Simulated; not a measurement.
# Si₆₄C₆₄: single-point calculation (part 2 of 2)

The same run, continued: Si₆₄C₆₄ (F-43m, 128 atoms in the cell); DFT, PBEsol, PAW, plane waves; cutoff 420 eV, 1×1×1 k-mesh, Fermi–Dirac smearing of 0.01 eV. The structure was built on a prototype by a generator.

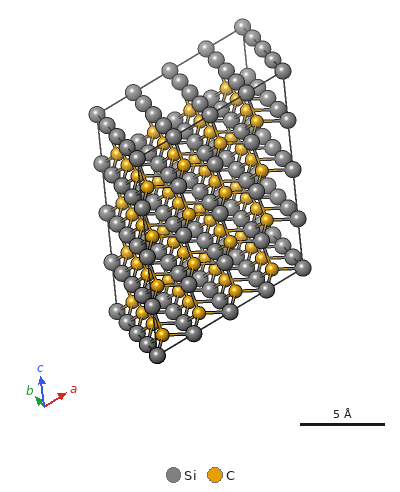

The input geometry (ball-and-stick view of the cell of the calculation, seen slightly off an axis).

Log, continued:
```
--- Forces (eV/Å), atoms counted from 1 ---
  atom   1  Si     0.00000000    -0.00000000     0.00000000
  atom   2  Si    -0.00000000    -0.00000000    -0.00000000
  atom   3  Si     0.00000000     0.00000000    -0.00000000
  atom   4  Si    -0.00000000     0.00000000    -0.00000000
  atom   5  Si    -0.00000000    -0.00000000    -0.00000000
  atom   6  Si    -0.00000000    -0.00000000    -0.00000000
  atom   7  Si    -0.00000000     0.00000000    -0.00000000
  atom   8  Si    -0.00000000    -0.00000000    -0.00000000
  atom   9  Si     0.00000000    -0.00000000     0.00000000
  atom  10  Si     0.00000000    -0.00000000    -0.00000000
  atom  11  Si    -0.00000000    -0.00000000    -0.00000000
  atom  12  Si    -0.00000000    -0.00000000    -0.00000000
  atom  13  Si    -0.00000000     0.00000000    -0.00000000
  atom  14  Si    -0.00000000     0.00000000    -0.00000000
  atom  15  Si    -0.00000000    -0.00000000    -0.00000000
  atom  16  Si    -0.00000000     0.00000000     0.00000000
  atom  17  Si    -0.00000000     0.00000000     0.00000000
  atom  18  Si    -0.00000000    -0.00000000    -0.00000000
  atom  19  Si    -0.00000000    -0.00000000    -0.00000000
  atom  20  Si    -0.00000000    -0.00000000    -0.00000000
  atom  21  Si    -0.00000000     0.00000000     0.00000000
  atom  22  Si    -0.00000000    -0.00000000    -0.00000000
  atom  23  Si    -0.00000000    -0.00000000     0.00000000
  atom  24  Si    -0.00000000    -0.00000000    -0.00000000
  atom  25  Si    -0.00000000    -0.00000000    -0.00000000
  atom  26  Si    -0.00000000    -0.00000000    -0.00000000
  atom  27  Si    -0.00000000    -0.00000000    -0.00000000
  atom  28  Si    -0.00000000    -0.00000000    -0.00000000
  atom  29  Si    -0.00000000    -0.00000000    -0.00000000
  atom  30  Si    -0.00000000    -0.00000000    -0.00000000
  atom  31  Si    -0.00000000    -0.00000000    -0.00000000
  atom  32  Si    -0.00000000    -0.00000000    -0.00000000
  atom  33  Si    -0.00000000     0.00000000     0.00000000
  atom  34  Si    -0.00000000    -0.00000000    -0.00000000
  atom  35  Si    -0.00000000    -0.00000000    -0.00000000
  atom  36  Si    -0.00000000    -0.00000000    -0.00000000
  atom  37  Si    -0.00000000     0.00000000    -0.00000000
  atom  38  Si    -0.00000000    -0.00000000     0.00000000
  atom  39  Si    -0.00000000    -0.00000000    -0.00000000
  atom  40  Si    -0.00000000     0.00000000    -0.00000000
  atom  41  Si    -0.00000000    -0.00000000    -0.00000000
  atom  42  Si    -0.00000000     0.00000000    -0.00000000
  atom  43  Si    -0.00000000    -0.00000000    -0.00000000
  atom  44  Si    -0.00000000     0.00000000    -0.00000000
  atom  45  Si     0.00000000    -0.00000000    -0.00000000
  atom  46  Si    -0.00000000    -0.00000000    -0.00000000
  atom  47  Si    -0.00000000    -0.00000000    -0.00000000
  atom  48  Si    -0.00000000    -0.00000000    -0.00000000
  atom  49  Si     0.00000000    -0.00000000    -0.00000000
  atom  50  Si    -0.00000000    -0.00000000    -0.00000000
  atom  51  Si    -0.00000000    -0.00000000    -0.00000000
  atom  52  Si     0.00000000     0.00000000    -0.00000000
  atom  53  Si    -0.00000000    -0.00000000    -0.00000000
  atom  54  Si    -0.00000000    -0.00000000    -0.00000000
  atom  55  Si    -0.00000000    -0.00000000    -0.00000000
  atom  56  Si    -0.00000000    -0.00000000    -0.00000000
  atom  57  Si     0.00000000     0.00000000     0.00000000
  atom  58  Si    -0.00000000    -0.00000000     0.00000000
  atom  59  Si    -0.00000000     0.00000000    -0.00000000
  atom  60  Si    -0.00000000    -0.00000000    -0.00000000
  atom  61  Si    -0.00000000    -0.00000000    -0.00000000
  atom  62  Si    -0.00000000    -0.00000000    -0.00000000
  atom  63  Si     0.00000000     0.00000000     0.00000000
  atom  64  Si    -0.00000000    -0.00000000    -0.00000000
  atom  65  C     -0.00000000    -0.00000000    -0.00000000
  atom  66  C     -0.00000000    -0.00000000    -0.00000000
  atom  67  C     -0.00000000    -0.00000000     0.00000000
  atom  68  C     -0.00000000     0.00000000    -0.00000000
  atom  69  C     -0.00000000    -0.00000000    -0.00000000
  atom  70  C      0.00000000    -0.00000000    -0.00000000
  atom  71  C     -0.00000000    -0.00000000    -0.00000000
  atom  72  C     -0.00000000    -0.00000000     0.00000000
  atom  73  C     -0.00000000    -0.00000000     0.00000000
  atom  74  C     -0.00000000    -0.00000000    -0.00000000
  atom  75  C     -0.00000000    -0.00000000    -0.00000000
  atom  76  C     -0.00000000    -0.00000000     0.00000000
  atom  77  C     -0.00000000    -0.00000000     0.00000000
  atom  78  C     -0.00000000    -0.00000000     0.00000000
  atom  79  C     -0.00000000    -0.00000000    -0.00000000
  atom  80  C     -0.00000000    -0.00000000     0.00000000
  atom  81  C     -0.00000000     0.00000000    -0.00000000
  atom  82  C     -0.00000000    -0.00000000    -0.00000000
  atom  83  C     -0.00000000    -0.00000000    -0.00000000
  atom  84  C     -0.00000000    -0.00000000     0.00000000
  atom  85  C     -0.00000000    -0.00000000     0.00000000
  atom  86  C     -0.00000000    -0.00000000    -0.00000000
  atom  87  C     -0.00000000    -0.00000000     0.00000000
  atom  88  C     -0.00000000    -0.00000000    -0.00000000
  atom  89  C     -0.00000000    -0.00000000     0.00000000
  atom  90  C     -0.00000000    -0.00000000     0.00000000
  atom  91  C     -0.00000000    -0.00000000    -0.00000000
  atom  92  C     -0.00000000    -0.00000000     0.00000000
  atom  93  C     -0.00000000    -0.00000000     0.00000000
  atom  94  C     -0.00000000    -0.00000000    -0.00000000
  atom  95  C     -0.00000000    -0.00000000     0.00000000
  atom  96  C     -0.00000000    -0.00000000     0.00000000
  atom  97  C     -0.00000000     0.00000000    -0.00000000
  atom  98  C     -0.00000000    -0.00000000    -0.00000000
  atom  99  C      0.00000000    -0.00000000    -0.00000000
  atom 100  C     -0.00000000    -0.00000000     0.00000000
  atom 101  C     -0.00000000     0.00000000    -0.00000000
  atom 102  C     -0.00000000    -0.00000000    -0.00000000
  atom 103  C     -0.00000000    -0.00000000    -0.00000000
  atom 104  C     -0.00000000    -0.00000000    -0.00000000
  atom 105  C     -0.00000000    -0.00000000    -0.00000000
  atom 106  C     -0.00000000    -0.00000000    -0.00000000
  atom 107  C     -0.00000000    -0.00000000     0.00000000
  atom 108  C     -0.00000000    -0.00000000     0.00000000
  atom 109  C     -0.00000000    -0.00000000    -0.00000000
  atom 110  C     -0.00000000    -0.00000000    -0.00000000
  atom 111  C     -0.00000000    -0.00000000     0.00000000
  atom 112  C     -0.00000000    -0.00000000     0.00000000
  atom 113  C     -0.00000000     0.00000000    -0.00000000
  atom 114  C     -0.00000000    -0.00000000     0.00000000
  atom 115  C     -0.00000000    -0.00000000    -0.00000000
  atom 116  C     -0.00000000    -0.00000000    -0.00000000
  atom 117  C     -0.00000000    -0.00000000    -0.00000000
  atom 118  C     -0.00000000    -0.00000000    -0.00000000
  atom 119  C     -0.00000000    -0.00000000     0.00000000
  atom 120  C     -0.00000000    -0.00000000    -0.00000000
  atom 121  C     -0.00000000    -0.00000000    -0.00000000
  atom 122  C     -0.00000000     0.00000000    -0.00000000
  atom 123  C     -0.00000000    -0.00000000    -0.00000000
  atom 124  C     -0.00000000    -0.00000000    -0.00000000
  atom 125  C     -0.00000000     0.00000000    -0.00000000
  atom 126  C     -0.00000000    -0.00000000     0.00000000
  atom 127  C     -0.00000000    -0.00000000     0.00000000
  atom 128  C      0.00000000    -0.00000000     0.00000000
  max |Σ_I F_I| component: 7.89e-23 eV/Å
--- Stress (GPa, compression-positive) ---
        0.410599      -0.000000       0.000000
        0.000000       0.410599      -0.000000
        0.000000       0.000000       0.410599
  P = ⅓ Tr σ = 0.4106 GPa (4.106 kbar)
--- Band table (eV) ---
  k-point 0: bands = ["-5.9679", "-4.7637", "-4.7637", "-4.7637", "-4.7637", "-4.7637", "-4.7637", "-4.7637", "-4.7637", "-4.3592", ... 174 levels left out ..., "7.1469", "7.1469", "7.1469", "7.1469", "7.1469", "7.1469", "7.1469", "7.1469", "7.1469", "7.1469", "7.1469", "7.1469", "7.1469", "7.1469", "7.1469", "7.1469", "7.1469", "7.1469", "7.1469", "7.1469", "7.1469", "7.5238", "7.5238", "7.5238", "7.5238", "7.5238", "7.5238", "7.5238", "7.5238",
      "7.5238", "7.5238", "7.5238", "7.5238", "8.2890", "8.2890", "8.2890", "8.2890", "8.2890", "8.2890", "8.2890", "8.2890", "8.2890", "8.2890", "8.2890", "8.2890", "8.4236", "8.4236", "8.4236", "8.4236", "8.4236", "8.4236", "8.4236", "8.4236", "8.8736", "8.8736", "8.8736", "8.8736", "8.8736", "8.8736", "8.8736", "8.8736", "8.8736", "8.8736", "8.8736", "8.8736", "8.8736", "8.8736", "8.8736", "8.8736",
      "9.4880", "9.4880", "9.4880", "10.6775", "10.6775", "10.6775", "13.0598", "13.0598", "13.0598", "13.0598", "13.0598", "13.0598", "13.0598", "13.0598", "13.0598", "13.0598", "13.0598", "13.0598", "13.0598", "13.0598", "13.0598", "13.0598", "13.0598", "13.0598", "13.0598", "13.0598", "13.0598", "13.0598", "13.0598", "13.0598", "13.3924", "13.3924", "13.3924", "13.3924", "13.3924", "13.3924", "13.6433", "13.6433", "13.6433", "14.5797",
      "14.5797", "14.5797", "14.5797", "14.5797", "14.5797", "14.8280", "14.8280", "14.8280", "14.8280", "14.8717", "14.8717", "14.8717", "14.8717", "14.8717", "14.8717", "14.8717", "14.8717", "14.8717", "14.8717", "14.8717", "14.8717", "15.3764", "15.3764", "15.3764", "15.3764", "15.3764", "15.3764", "15.3764", "15.3764", "15.6496", "15.6816", "15.6816", "15.6816", "15.6816", "15.6816", "15.6816", "16.5811", "16.5811", "16.5811", "16.5811",
      "16.5811", "16.5811", "16.5811", "16.5811", "16.6833", "16.6833", "16.6833", "17.2806", "17.2806", "17.2806", "17.2806", "17.2806", "17.2806", "17.2806", "17.2806", "17.2806", "17.2806", "17.2806", "17.2806", "17.2806", "17.2806", "17.2806", "17.2806", "17.3398", "17.3398", "17.3398", "17.3398", "17.3398", "17.3398", "17.3398", "17.3398", "17.3398", "17.3398", "17.3398", "17.3398", "17.3398", "17.3398", "17.3398", "17.3398", "17.3398",
      "17.3398", "17.3398", "17.3398", "17.3398", "17.3398", "17.3398", "17.3398", "18.1440", "18.1440", "18.1440", "18.1440"]
--- Löwdin populations: 128 sites ---
  site symbol       q [e]
     0     Si      2.9512
     1     Si      2.9512
     2     Si      2.9512
     3     Si      2.9512
     4     Si      2.9512
     5     Si      2.9512
     6     Si      2.9512
     7     Si      2.9512
     8     Si      2.9512
     9     Si      2.9512
    10     Si      2.9512
    11     Si      2.9512
    12     Si      2.9512
    13     Si      2.9512
    14     Si      2.9512
    15     Si      2.9512
    16     Si      2.9512
    17     Si      2.9512
    18     Si      2.9512
    19     Si      2.9512
    20     Si      2.9512
    21     Si      2.9512
    22     Si      2.9512
    23     Si      2.9512
    24     Si      2.9512
    25     Si      2.9512
    26     Si      2.9512
    27     Si      2.9512
    28     Si      2.9512
    29     Si      2.9512
    30     Si      2.9512
    31     Si      2.9512
    32     Si      2.9512
    33     Si      2.9512
    34     Si      2.9512
    35     Si      2.9512
    36     Si      2.9512
    37     Si      2.9512
    38     Si      2.9512
    39     Si      2.9512
    40     Si      2.9512
    41     Si      2.9512
    42     Si      2.9512
    43     Si      2.9512
    44     Si      2.9512
    45     Si      2.9512
    46     Si      2.9512
    47     Si      2.9512
    48     Si      2.9512
    49     Si      2.9512
    50     Si      2.9512
    51     Si      2.9512
    52     Si      2.9512
    53     Si      2.9512
    54     Si      2.9512
    55     Si      2.9512
    56     Si      2.9512
    57     Si      2.9512
    58     Si      2.9512
    59     Si      2.9512
    60     Si      2.9512
    61     Si      2.9512
    62     Si      2.9512
    63     Si      2.9512
    64      C      4.9727
    65      C      4.9727
    66      C      4.9727
    67      C      4.9727
    68      C      4.9727
    69      C      4.9727
    70      C      4.9727
    71      C      4.9727
    72      C      4.9727
    73      C      4.9727
    74      C      4.9727
    75      C      4.9727
    76      C      4.9727
    77      C      4.9727
    78      C      4.9727
    79      C      4.9727
    80      C      4.9727
    81      C      4.9727
    82      C      4.9727
    83      C      4.9727
    84      C      4.9727
    85      C      4.9727
    86      C      4.9727
    87      C      4.9727
    88      C      4.9727
    89      C      4.9727
    90      C      4.9727
    91      C      4.9727
    92      C      4.9727
    93      C      4.9727
    94      C      4.9727
    95      C      4.9727
    96      C      4.9727
    97      C      4.9727
    98      C      4.9727
    99      C      4.9727
   100      C      4.9727
   101      C      4.9727
   102      C      4.9727
   103      C      4.9727
   104      C      4.9727
   105      C      4.9727
   106      C      4.9727
   107      C      4.9727
   108      C      4.9727
   109      C      4.9727
   110      C      4.9727
   111      C      4.9727
   112      C      4.9727
   113      C      4.9727
   114      C      4.9727
   115      C      4.9727
   116      C      4.9727
   117      C      4.9727
   118      C      4.9727
   119      C      4.9727
   120      C      4.9727
   121      C      4.9727
   122      C      4.9727
   123      C      4.9727
   124      C      4.9727
   125      C      4.9727
   126      C      4.9727
   127      C      4.9727
  spilling = 0.009512 (of n_electrons = 512.000000)
```

Results in brief:

```json
{"quantity": "outcome", "value": "converged"}
{"quantity": "space group (tolerance 0.01 Å)", "value": "F-43m (216)"}
{"quantity": "electrons treated", "value": "512"}
{"quantity": "free energy", "value": "−55588.8147 eV"}
{"quantity": "Fermi energy", "value": "10.083 eV"}
{"quantity": "pressure", "value": "0.41 GPa"}
{"quantity": "largest force (length of the vector)", "value": "under 0.001 eV/Å"}
{"quantity": "wall time", "value": "4.2 s (CPU time 10 s)"}
{"quantity": "peak memory", "value": "2.3 GiB"}
```

The k-point mesh may be coarse for a cell of this size, so the results may not be converged.
